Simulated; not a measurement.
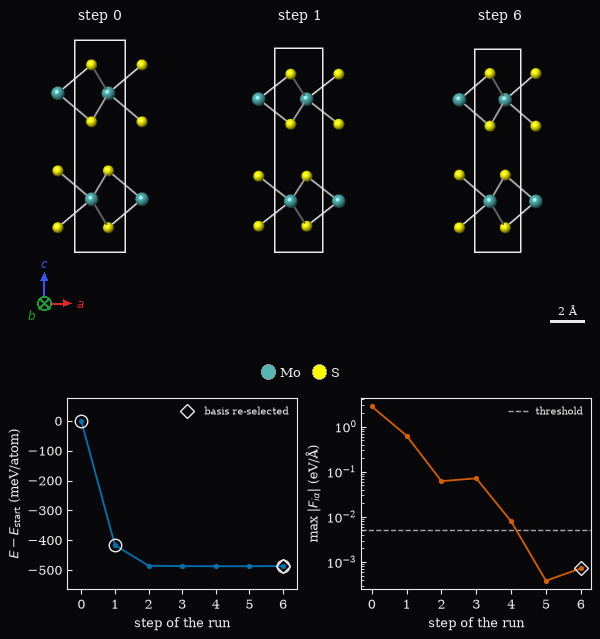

Frames of a relaxation of a crystal of MoS2 (built on the 2H (MoS2) bulk type), marked on the history of the run. The picture is a ball-and-stick view of the cell of the calculation, seen along the b axis.

All numbers below come from DFT, PBE-D3(BJ), plane waves, PAW.

Input
```yaml
crystal:
  lattice:
    - [3.46818458, 0.0, 0.0]
    - [-1.73409229, 3.0035359513, 0.0]
    - [0.0, 0.0, 12.60751792]
  atoms:
    - { symbol: Mo, position: [0.3333333333, 0.6666666667, 0.25] }
    - { symbol: Mo, position: [0.6666666667, 0.3333333333, 0.75] }
    - { symbol: S, position: [0.6666666667, 0.3333333333, 0.3842952269] }
    - { symbol: S, position: [0.6666666667, 0.3333333333, 0.1157047731] }
    - { symbol: S, position: [0.3333333333, 0.6666666667, 0.8842952269] }
    - { symbol: S, position: [0.3333333333, 0.6666666667, 0.6157047731] }
kpoints:
  mp_grid: { grid: [12, 12, 2] }
hamiltonian:
  xc: pbe
  dispersion: d3bj
scf:
  occupations: { method: fermi_dirac, width: 0.02 }
relax:
  f_tol: 0.005
  cell: {}
```

Run as
```bash
dft run input.yaml --threads 2 --pin off --max-ram 20275MiB --backend cpu --events-out ev --progress --plain --runs-dir out
```

Describe the path.

Answer. The largest moves relative to the cell, 0.058 Å, are those of S3, S4, S5 and S6. S3 goes along −c. Mo stays in place. The drawn cell changes as follows: a = b 3.468 → 3.149 Å (−9.2 %), c 12.608 → 12.089 Å (−4.1 %); the volume changes by −20.9 %. Some distances before and after: Mo1–S3 2.622 → 2.399 Å. The space group stays P6_3/mmc (No. 194). After 5 accepted moves (6 points after the start) the energy has fallen by 487 meV per atom. Largest force component: 2.8 eV/Å at the start, 0.00072 eV/Å at the end. The pressure goes from −23.45 to 0.02 GPa. The SCF was repeated once at an unchanged geometry on a basis and grid sized afresh for the cell, which shifted the energy by 0.4 meV per atom at most. Cost: 16 s on 2 threads of AMD EPYC 7R13 Processor (Zen 3) (shared host), peak memory 0.68 GiB. Energy changes below include the shifts from bases selected anew. From step 0 to 1: S atoms move most (0.14 Å), volume −12.9 %, energy −416 meV per atom. From step 1 to 6: S atoms move most (0.08 Å), volume −9.3 %, energy −70.7 meV per atom.
